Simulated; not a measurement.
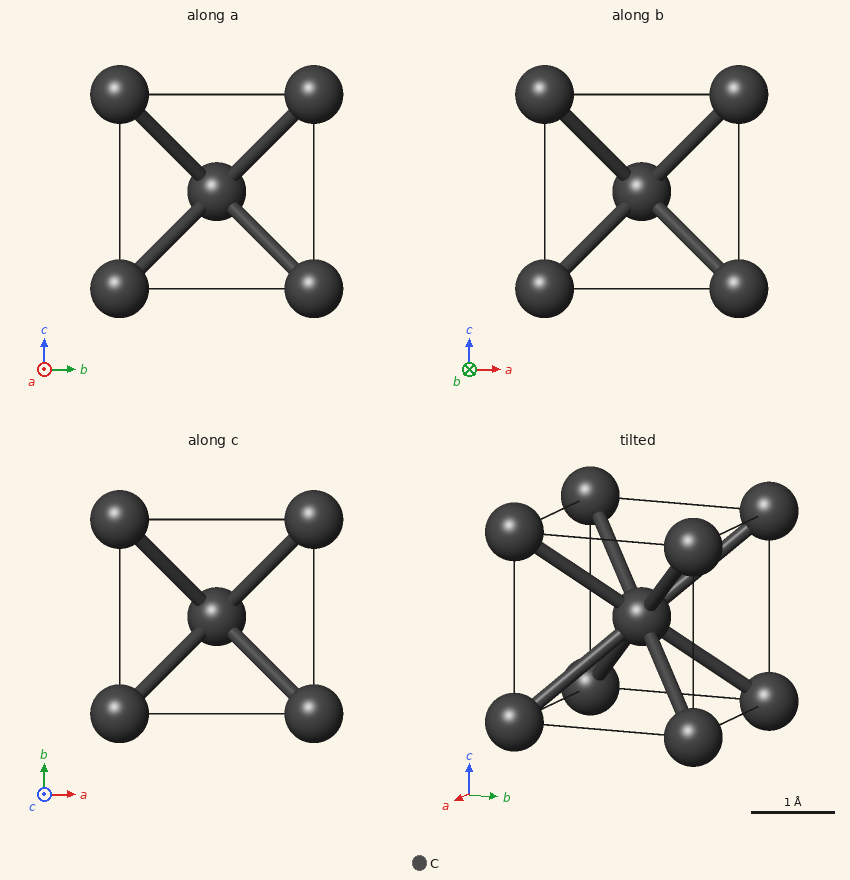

Ball-and-stick representation of a periodic structure, projected along the a axis, along the b axis, along the c axis and slightly off an axis. The wireframe shows the conventional unit cell.

Lattice parameters: a = 2.3441 Å, b = 2.3441 Å, c = 2.3441 Å, α = 90.000°, β = 90.000°, γ = 90.000°.

Record the structure as a CIF in P1 with every atom of the cell.

Answer.
```cif
data_structure
_symmetry_space_group_name_H-M 'P 1'
_symmetry_Int_Tables_number 1
_cell_length_a 2.3441
_cell_length_b 2.3441
_cell_length_c 2.3441
_cell_angle_alpha 90.000
_cell_angle_beta 90.000
_cell_angle_gamma 90.000
_cell_volume 12.88
loop_
_atom_site_label
_atom_site_type_symbol
_atom_site_fract_x
_atom_site_fract_y
_atom_site_fract_z
_atom_site_occupancy
C1 C 0.0000 0.0000 0.0000 1
C2 C 0.5000 0.5000 0.5000 1
```

Starting structure: a structure type filled with this element by a generator (whether the element takes this form wasn't checked). The picture shows the end point of a geometry optimisation with DFT, PBEsol, plane waves (420 eV) with PAW, scalar-relativistic.

Timing: the PBEsol relaxation behind this took 3.2 s of wall time on 2 threads (processor not recorded). The program was a development build.
